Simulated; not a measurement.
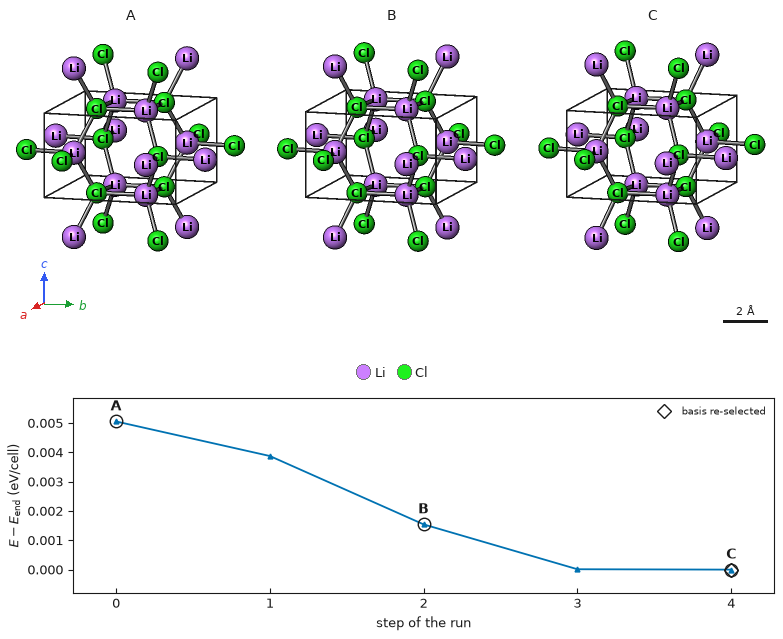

Frames of a relaxation of solid LiCl (a generated structure, set up in P4_2/mnm), marked on the history of the run. A ball-and-stick model of the cell of the calculation, seen slightly off an axis.

These are results of DFT PBE, scalar-relativistic, plane waves, PAW, not measurements.

The input:
```yaml
crystal:
  lattice:
    - [6.2788130087, 0.0, 0.0]
    - [0.0, 6.2788130087, 0.0]
    - [0.0, 0.0, 3.9026592783]
  atoms:
    - { symbol: Li, position: [0.6716407508, 0.6716407508, 0.0] }
    - { symbol: Li, position: [0.8283592492, 0.1716407508, 0.5] }
    - { symbol: Li, position: [0.3283592492, 0.3283592492, 0.0] }
    - { symbol: Li, position: [0.1716407508, 0.8283592492, 0.5] }
    - { symbol: Cl, position: [0.8036547373, 0.8036547373, 0.5] }
    - { symbol: Cl, position: [0.6963452627, 0.3036547373, 0.0] }
    - { symbol: Cl, position: [0.1963452627, 0.1963452627, 0.5] }
    - { symbol: Cl, position: [0.3036547373, 0.6963452627, 0.0] }
basis:
  ecutwfc: 420
kpoints:
  mp_grid: { grid: [4, 4, 6] }
hamiltonian:
  xc: pbe
scf:
  occupations: { method: gaussian, width: 0.02 }
output:
  forces: true
  stress: true
  eigenvalues: true
relax:
  adjacent_minimum: "off"
  f_tol: 0.01
  max_steps: 30
  cell: { stress_tol: 0.1, fix: [volume] }
```

Launched with:
```bash
dft run input.yaml --threads 1 --pin off --max-ram 2560MiB --backend cpu --events-out ev --progress --plain --runs-dir out
```

Describe the path.

After 3 accepted moves (4 points after the start) the energy has fallen by 5.1 meV per cell of the calculation. The largest force component goes from 0.02 to 0.002 eV/Å. The pressure goes from 3.56 to 3.22 GPa. The SCF was repeated once at an unchanged geometry on a basis and grid sized afresh for the cell, which shifted the energy by less than 0.05 meV per cell of the calculation at most. The largest moves relative to the cell, 0.037 Å, are those of Cl5, Cl6, Cl7 and Cl8. Cl5 goes along [−1 −1 0]. By element the largest moves are Cl 0.037 Å, Li 0.023 Å. The drawn cell changes at constant volume: a = b 6.279 → 6.193 Å (−1.4 %), c 3.903 → 4.012 Å (+2.8 %). Near-neighbour distances that change, for instance: Li1–Cl6 2.316 → 2.327 Å, Li1–Cl5 2.276 → 2.286 Å. Among the angles between lasting bonds that change: Li2–Cl6–Li2 118.0° → 122.7°, Cl6–Li2–Cl6 118.0° → 122.7°. The space group stays P4_2/mnm (No. 136). From step 0 to 2: Cl atoms move most (0.03 Å), energy −3.5 meV per cell of the calculation. From step 2 to 4: Li atoms move most (0.02 Å), energy −1.5 meV per cell of the calculation.

Time and hardware: the PBE fixed-volume relaxation behind this (8 atoms in its input) took 34 s (wall time) on one thread of Arm Neoverse V1, with a peak memory of 0.4 GiB. The host was shared, so the time is rough. The program was a development build.
